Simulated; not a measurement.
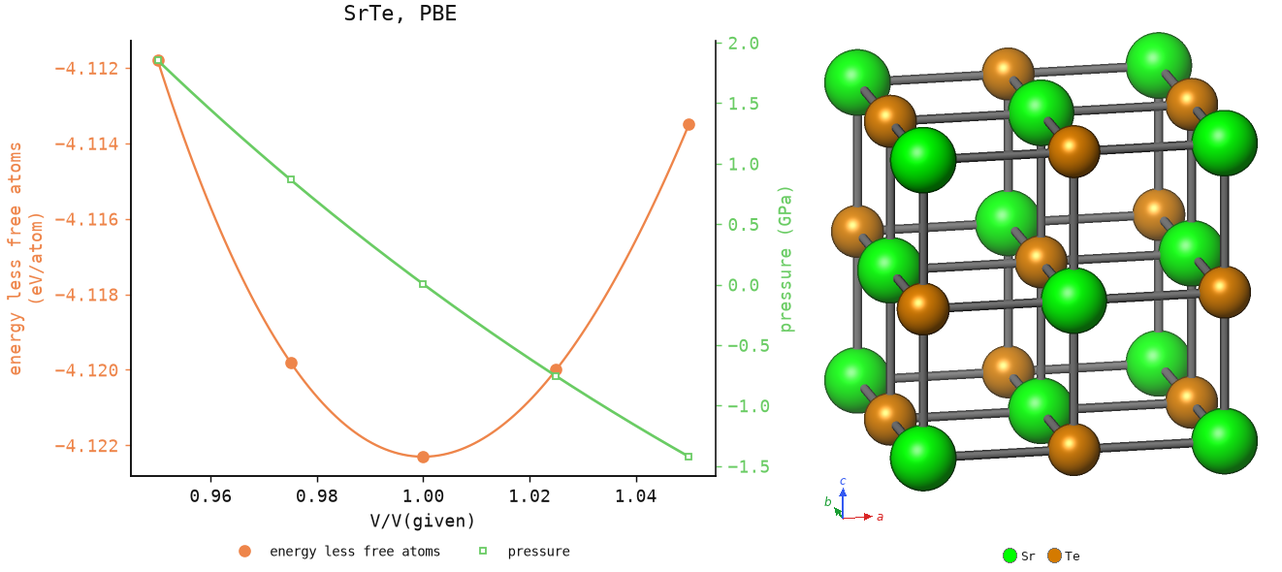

The figure shows the energy less free atoms and pressure against V/V(given) for SrTe, space group Fm-3m (No. 225) (cell built by us, not taken from a database). The conventional cell is drawn beside the plot.

Cell as given: a = 4.751 Å, b = 4.751 Å, c = 4.751 Å, α = 60.00°, β = 60.00°, γ = 60.00°; 2 atoms.

How it was computed, with an electronic-structure code: periodic Kohn-Sham DFT of a crystal at fixed atoms, scaled to the stated factor times the given cell; pressure positive in compression, energy less spherical unpolarised free atoms. Level: PBE.

- method: all-electron LAPW
- relativity: scalar
- k mesh: 11×11×11
- occupations: Fermi–Dirac
- smearing width: 0.03 eV
- basis error target: 0.25 (meV/atom)
- nucleus: Gaussian

V(given) is 37.91 Å³/atom.

> How stiff is the solid, and where is its volume at rest?

A third-order Birch–Murnaghan fit gives V0 = 37.90 Å³/atom, B0 = 32.4 GPa and B′ = 4.4.

> Read off the course of the pressure.

It falls from 1.854 GPa at V/V(given) 0.950 to −1.422 GPa at 1.050, and changes sign near 1.000.

Keep in mind: no spin-orbit coupling on heavy atoms.

Run times: 5 timed runs behind this (inputs of 2 atoms) took 26 to 43 s of wall time each (median 26 s), on one thread (processor not recorded). Launch command: `dft run input.yaml --threads 1 --pin off --max-ram 2048MiB --backend cpu --events-out ev --progress --plain --runs-dir out`. The program was a development build.
